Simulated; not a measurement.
System: Pt, space group Pm-3m (No. 221).

The given structure:
```
Pt
1.0
     2.64293    0.00000    0.00000
     0.00000    2.64293    0.00000
     0.00000    0.00000    2.64293
Pt
1
Direct
  0.00000 0.00000 0.00000
```

Input of one of the runs behind the figure:
```
crystal:
  lattice:
    - [2.6072149834, 0.0, 0.0]
    - [0.0, 2.6072149834, 0.0]
    - [0.0, 0.0, 2.6072149834]
  atoms:
    - { symbol: Pt, position: [0.0, 0.0, 0.0] }
hamiltonian:
  xc: rpbe
  pseudopotentials:
    kind: paw
    paw:
      Pt: "pseudopotentials/Pt.paw"
basis:
  ecutwfc: 420
  fft_grid_basis: typed
kpoints:
  mp_grid: { grid: [13, 13, 13], shift: [0, 0, 0] }
magnetization:
  spin_polarized: false
scf:
  occupations: { method: fermi_dirac, width: 0.1 }
  lower_state_search: "off"
output:
  stress: true
```

How it was computed, with an electronic-structure code: plane-wave DFT, scalar-relativistic PAW made under PBE with cores redone for the functional, no dispersion; the given relaxed cell is scaled uniformly, energy at zero smearing counts from the unscaled cell, pressure at the given Fermi-Dirac smearing is positive in compression. Level: RPBE, no spin polarisation.

wave cutoff 420 eV; smearing width 0.1 eV; k mesh 13×13×13.

V(given) is 18.46 Å³/atom.

Predict the energy change per atom against V/V(given). The V/V(given) takes the values 0.88, 0.92, 0.96, 1.00, 1.04, 1.08, 1.12.

A third-order Birch–Murnaghan fit gives V0 = 18.43 Å³/atom, B0 = 168 GPa and B′ = 5.5. The energy change per atom is 179 meV at V/V(given) 0.88 and 112 meV at 1.12; the lowest computed point is at V/V(given) 1.00 (0 meV), in a single well.

```
V/V(given)  energy change per atom (meV)
      0.88                           179
      0.92                            71
      0.96                            15
      1.00                             0
      1.04                            15
      1.08                            54
      1.12                           112
```

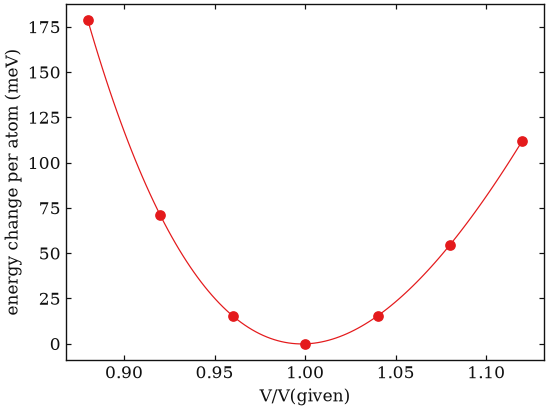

Run times: 7 timed runs behind this (RPBE equation of state) took 0.86 to 1.3 s of wall time each (median 0.96 s), on 2 threads (processor not recorded). The program was a development build.
